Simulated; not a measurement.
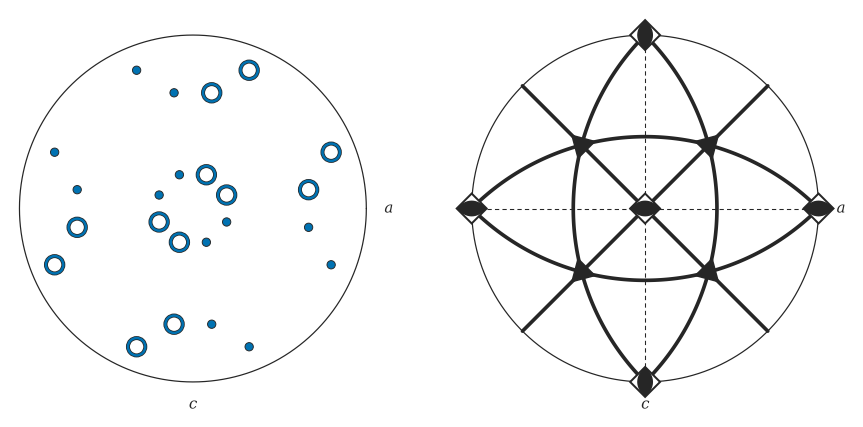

Stereographic projection: filled dots lie in the upper hemisphere, open rings in the lower; heavy lines are mirror planes (a heavy rim: a mirror in the plane of the page); lens, triangle, square and hexagon are 2-, 3-, 4- and 6-fold axes, a lens in an open square is −4, a triangle in an open hexagon −6; thin dashed diameters join the ends of axes that lie in the page; a small open circle marks inversion. The b axis points at the viewer. Left: one general form; right: the symmetry elements. Computed from the symmetry operations of a computed or model structure of composition AlAs, which need not be its known form.

Q: Name the crystal class.

A: -43m (Td), order 24, cubic system: three −4 axes, four threefold axes, six mirror planes.

Q: Which physical properties does it allow?

A: It is not centrosymmetric; not polar, but piezoelectricity is allowed; it is not chiral.

The run behind this (2 atoms in its input) needed 49 s (wall time) on one NVIDIA H100 GPU, with 2 threads of AMD EPYC 7R13 (Zen 3). The host was shared with other jobs. The program was a development build.
